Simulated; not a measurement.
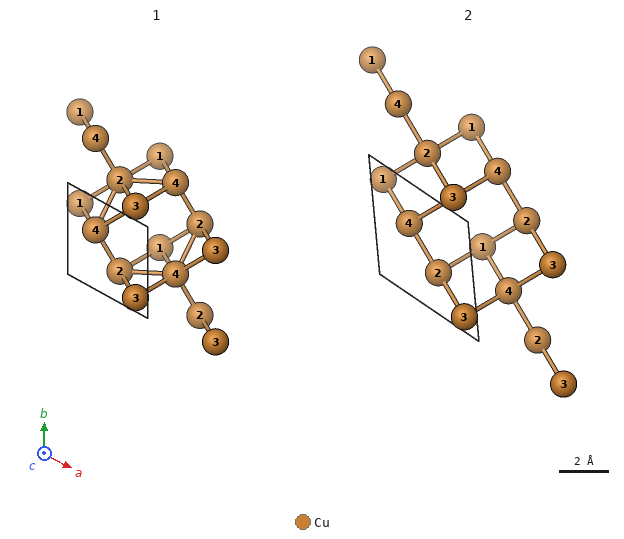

Two geometries of crystalline Cu (built on the alpha-gallium_64 type) (coarse preliminary run), drawn at one scale. One is the start of a relaxation, the other its converged end. Style: ball-and-stick. Shown: the cell of the calculation, repeated 2 × 2 × 1 with one cell outlined, along the c axis.

Level of theory: DFT PBEsol, scalar-relativistic, plane waves, PAW. Settings: plane-wave cutoff 420 eV; k-point mesh 6 × 6 × 4; occupations gaussian; smearing width 0.1 eV; no spin polarisation; cell and atoms relaxed; force threshold 0.04 eV/Å; at most 70 steps.

Q: Which of the two is the end point?

A: Structure 2 is the relaxed one. Case: alpha-gallium type (Cmce, No. 64). The largest moves relative to the cell, 0.27 Å, are those of Cu1, Cu2, Cu3 and Cu4. Cu4 goes roughly along [1 −1 −3]. Cell: a = b 3.783 → 4.964 Å (+31.2 %), c 3.850 → 2.501 Å (−35.1 %), γ 118.9° → 129.4°. Volume −1.3 %. Among the contacts that change: Cu1–Cu1 3.850 → 2.501 Å, Cu1–Cu2 3.177 → 2.462 Å, Cu1–Cu3 2.383 → 2.997 Å, Cu1–Cu3 (another image) 2.077 → 2.372 Å. New near contacts form: Cu1–Cu2 (3.18 → 2.46 Å), Cu3–Cu4 (3.18 → 2.46 Å). Among the angles between lasting bonds that change: Cu4–Cu1–Cu4 113.1° → 61.1°, Cu3–Cu1–Cu4 106.5° → 149.4°, Cu2–Cu1–Cu4 61.8° → 75.0°. The space group (tolerance 0.01 Å) goes from Cmce (No. 64) to Fmmm (No. 69). Over 19 accepted moves (24 points after the start) the energy falls by 501 meV per atom. The largest force component goes from 1.4 to 0.0018 eV/Å. Pressure: 22.92 GPa at the start and 0.04 GPa at the end. The line search rejected the trial steps at points 16, 22 of the run, counted from 0. The SCF was repeated 3 times at an unchanged geometry on a basis and grid sized afresh for the cell, which shifted the energy by 51.8 meV per atom at most.

Limits of the set-up: the k-point mesh may be coarse for a cell with partly filled bands.

The PBEsol cell relaxation behind this (4 atoms in its input) took 2.4 min on one thread (processor not recorded). The program was a development build.
